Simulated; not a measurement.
```xyz
4
Lattice="0.4110 0.4110 2.6790 -5.8689 5.8689 0.0000 -1.9111 -1.9111 0.5867" Properties=species:S:1:pos:R:3 pbc="T T T"
Rh   -4.2058    3.2503    0.1467
Rh   -1.0658    0.5214    1.4862
Rh   -3.5742    0.7076    0.4400
Rh   -6.3031    3.8476    1.7795
```

Space group Cmcm (the run itself found C2/c); set up as Rh, beta-Sn type; a generated structure, not necessarily the stable one; changed on purpose from its base cell (volume × 1.04); computed pressure about −8 GPa in this cell; computed without spin polarisation.

Computed with DFT, RPBE, plane waves (420 eV) with PAW, scalar-relativistic.

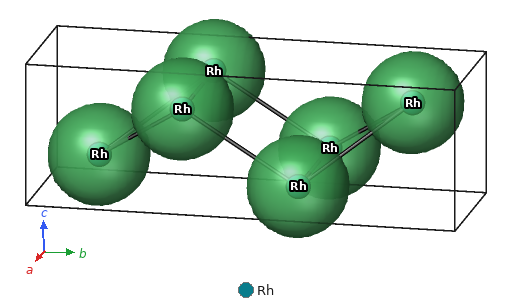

Rh. Isosurface of the valence electron density at 0.8 e/Å³ (green), seen slightly off an axis. Sticks mark near contacts.

Question: What does this surface tell about the bonding?

Answer: At this value the density breaks into separate islands; it holds about 75 % of the electrons treated as valence (semicore included). It bridges none of the near contacts. It is pinched off along the shortest Rh–Rh (2.64 Å), Rh–Rh (2.72 Å) and Rh–Rh (2.77 Å) contacts. On the grid the lowest density along these lines, outside the cores, is 0.41 e/Å³ (Rh–Rh, 2.64 Å), 0.35 e/Å³ (Rh–Rh, 2.72 Å) and 0.31 e/Å³ (Rh–Rh, 2.77 Å).

Question: Does the calculation make it a metal, or give it a gap?

Answer: It is metallic or semimetallic at this level of theory: no gap opens.

Cost: the RPBE equation of state behind this (2 atoms in its input) took 44 s of wall time on 2 threads (processor not recorded). The program was a development build.
